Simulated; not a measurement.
Single-point calculation of Cd2TeSe

The run: single-point calculation of Cd2TeSe (R3m, 4 atoms in the cell). Method and program: DFT, PBE, plane waves, PAW.

The structure was built on a prototype by a generator; it need not be a known phase. The geometry comes from this level: r2SCAN.

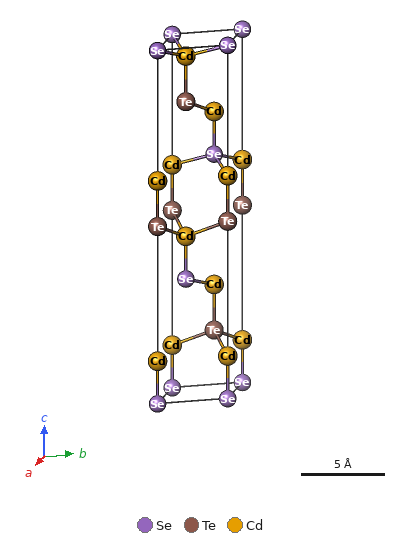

Figure 1. The structure (ball-and-stick view of the cell 3 times as large as that of the calculation, set on its symmetry axes, seen slightly off an axis).

Input:
```yaml
crystal:
  lattice:
    - [2.2453169404, 1.2963343399, 7.3300525333]
    - [-2.2453169404, 1.2963343399, 7.3300525333]
    - [0.0, -2.5926686799, 7.3300525333]
  atoms:
    - { symbol: Se, position: [-0.0009298832, -0.0009298832, -0.0009298832] }
    - { symbol: Te, position: [0.5010622535, 0.5010622535, 0.5010622535] }
    - { symbol: Cd, position: [0.6301314978, 0.6301314978, 0.6301314978] }
    - { symbol: Cd, position: [0.1197361319, 0.1197361319, 0.1197361319] }
kpoints:
  mp_grid: { grid: [4, 4, 4] }
hamiltonian:
  xc: pbe
scf:
  occupations: { method: fixed }
  n_extra_bands: 5
  mixing: { beta: 5.0 }
  max_iter: 60
output:
  forces: true
  stress: true
  eigenvalues: true
```

Command:
```bash
dft run input.yaml --threads 4 --pin off --max-ram 3686MiB --backend cpu --events-out ev --progress --plain --runs-dir out
```

Output:
```
Error: invalid value for `scf.mixing.beta`: must be finite and in (0, 1]; got 5
```

Outcome:

```tsv
quantity	value
outcome	refused by the program
space group (tolerance 0.01 Å)	R3m (160)
hardware	4 threads of Arm Neoverse V1, 24 GiB of memory available, shared host
```

Diagnosis:

Some settings of this run were drawn to be unusual or wrong. The program refused the input: “invalid value for `scf.mixing.beta`: must be finite and in (0, 1]; got 5”

Time and hardware: the run behind this (4 atoms in its input) lasted 0.01 s of wall time on 4 threads of Arm Neoverse V1. The machine was shared, and the program was a development build.
